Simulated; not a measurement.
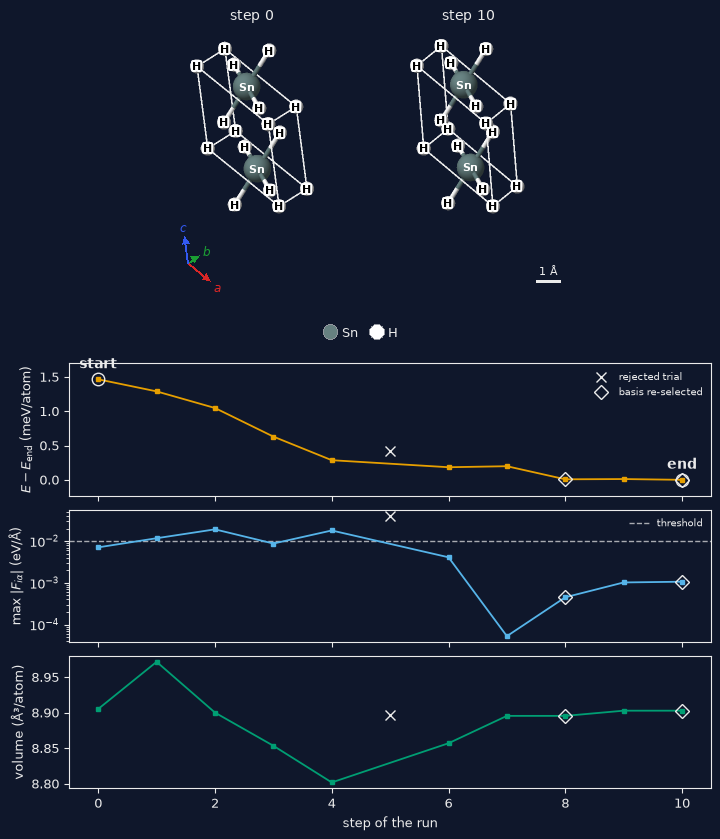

First and last geometry of a relaxation of crystalline SnH5 (a generated structure, set up in I4/mmm), with the history of the run. Style: ball-and-stick. Shown: the cell of the calculation, slightly off an axis.

The calculation used DFT PBE, scalar-relativistic, plane waves, PAW. (plane-wave cutoff 420 eV; k-point mesh 12 × 12 × 12; occupations gaussian; smearing width 0.1 eV; no spin polarisation; cell and atoms relaxed; force threshold 0.01 eV/Å; at most 80 steps)

Question: What do the curves and the structures tell?

Answer: It converged. After 7 accepted moves (10 points after the start) the energy has fallen by 1.5 meV per atom. Largest force component: 0.0071 eV/Å at the start, 0.0011 eV/Å at the end. Pressure: 0.31 GPa at the start and 0.01 GPa at the end. The line search rejected the trial step at point 5 of the run, counted from 0. At 2 points the geometry stayed and the basis and grid were re-selected for the new cell (energy shift of 0.2 meV per atom at most each time). The largest moves relative to the cell, 0.069 Å, are those of H atoms. Sn stays in place. The drawn cell changes at constant volume: a = b = c 4.122 → 4.110 Å (−0.3 %), α 112.7° → 110.2°, β 112.7° → 110.2°, γ 103.2° → 108.1°. Near-neighbour distances that change, for instance: H–Sn 1.876 → 1.862 Å. The space group stays I4/mmm (No. 139).

Cost: the PBE cell relaxation behind this (6 atoms in its input) took 65 s (wall time) on one thread of Arm Neoverse V2, with a peak memory of 0.42 GiB. The command was `dft run input.yaml --threads 1 --pin off --max-ram 2560MiB --backend cpu --events-out ev --progress --plain --runs-dir out`. The host was shared with other jobs. The program was a development build.
